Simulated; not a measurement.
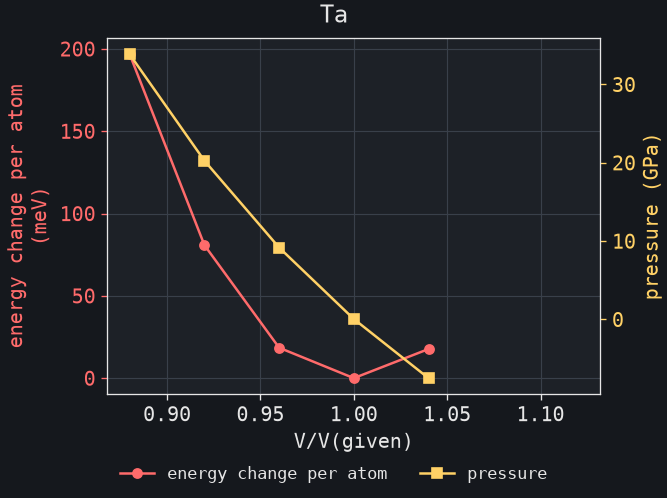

The plot gives the computed energy change per atom and pressure against V/V(given) for Ta, space group P6/mmm (No. 191).

Cell as given: a = 4.766 Å, b = 4.766 Å, c = 2.674 Å, α = 90.00°, β = 90.00°, γ = 120.00°; 3 atoms.

Method: plane-wave DFT, scalar-relativistic PAW made under PBE with cores redone for the functional, no dispersion; the given relaxed cell is scaled uniformly, energy at zero smearing counts from the unscaled cell, pressure at the given Fermi-Dirac smearing is positive in compression. Level: LDA, no spin polarisation.

| setting | value |
| --- | --- |
| wave cutoff | 420 eV |
| smearing width | 0.1 eV |
| k mesh | 9×9×13 |

V(given) is 17.53 Å³/atom.

The points at V/V(given) 1.08 and 1.12 are left out of the plot. What values does the calculation give there?

| V/V(given) | energy change per atom (meV) | pressure (GPa) |
| --- | --- | --- |
| 1.08 | 65 | −13.74 |
| 1.12 | 138 | −18.89 |

Timing: 7 timed runs behind this (inputs of 3 atoms) took 2.3 to 3.8 s of wall time each (median 2.5 s), on 2 threads of Arm Neoverse V1. The hosts were shared with other jobs. The program was a development build.
